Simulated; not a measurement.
```
CELL_PARAMETERS angstrom
5.67736 0.00000 0.00000
0.00000 0.00000 -5.67736
0.00000 5.67736 0.00000
ATOMIC_POSITIONS crystal
Cu 0.50000 0.50000 0.00000
Cu 0.00000 0.50000 0.50000
Cu 0.00000 0.00000 0.00000
Cu 0.50000 0.00000 0.50000
Cl 0.25000 0.75000 0.25000
Cl 0.75000 0.75000 0.75000
Cl 0.75000 0.25000 0.25000
Cl 0.25000 0.25000 0.75000
```

Space group F-43m; started from the zincblende prototype, which need not be the ambient phase; changed on purpose from its base cell (hydrostatic strain +6.0%); computed pressure about −4 GPa in this cell; computed without spin polarisation.

Level of theory: DFT, HSE06, plane waves, PAW.

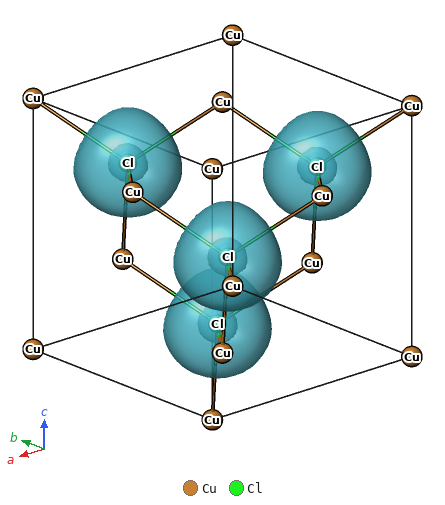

CuCl. Isosurface of the electron localisation function at 0.7 (cyan), seen at an oblique angle. Only the valence region is drawn (cores and ρ < 0.01 e/Å³ removed). Sticks mark near contacts.

In a PAW calculation such maps are meaningful between the atoms, not at the nuclei.

Where are the electrons localised?

At this value the surface marks out four regions wrapped around Cl (the valence shell of each), counted in one cell of 8 atoms. Any copies at cell faces, edges or corners count once.

Values along the shortest contacts:
Cu–Cl (2.46 Å): the ELF peaks at about 0.90 in the valence shell of Cl, 0.7 Å from its nucleus, and is about 0.30 at the midpoint.

Timing: the HSE06 single point behind this (2 atoms in its input) took 53 s on 4 threads of Arm Neoverse N1. The command was `dft run input.yaml --threads 4 --pin off --max-ram 3686MiB --backend cpu --events-out ev --progress --plain --runs-dir out`. The host was shared, and the program was a development build.
